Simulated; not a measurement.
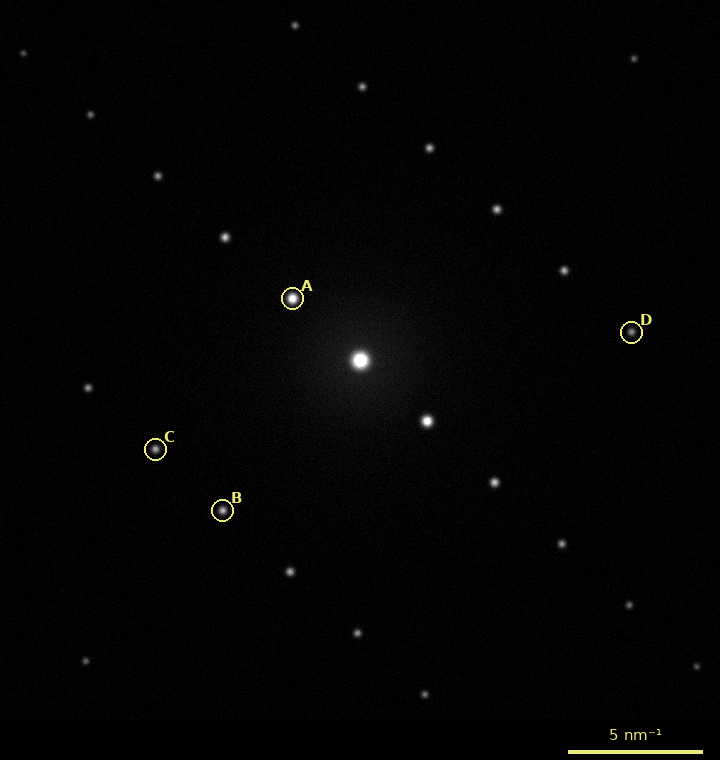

The pattern is a kinematic simulation for 100 kV electrons (no multiple scattering; isotropic B = 0.3 Å²). The zone axis points towards the electron source and the pattern is seen from the source side.

ThP, space group Fm-3m (No. 225), a = 5.857 Å. Structure: the input geometry of an electronic-structure calculation (not necessarily at equilibrium).

```tsv
atom	site	symmetry	x	y	z
Th	4b	m-3m	0.5000	0.0000	0.0000
P	4a	m-3m	0.0000	0.0000	0.0000
```

Spot A is indexed 0 0 -2 and spot B -2 4 0.

### What are the indices of the remaining marked spots?

C = A + B = -2 4 -2 (d = 1.196 Å). D = −2A − B = 2 -4 4 (d = 0.976 Å).

### Find the zone axis.

The cross product of A and B is parallel to [210]; every spot obeys hu + kv + lw = 0.

Time and hardware: the PBE single point behind this (2 atoms in its input) needed 11 s of wall time on 2 threads (processor not recorded). The program was a development build.
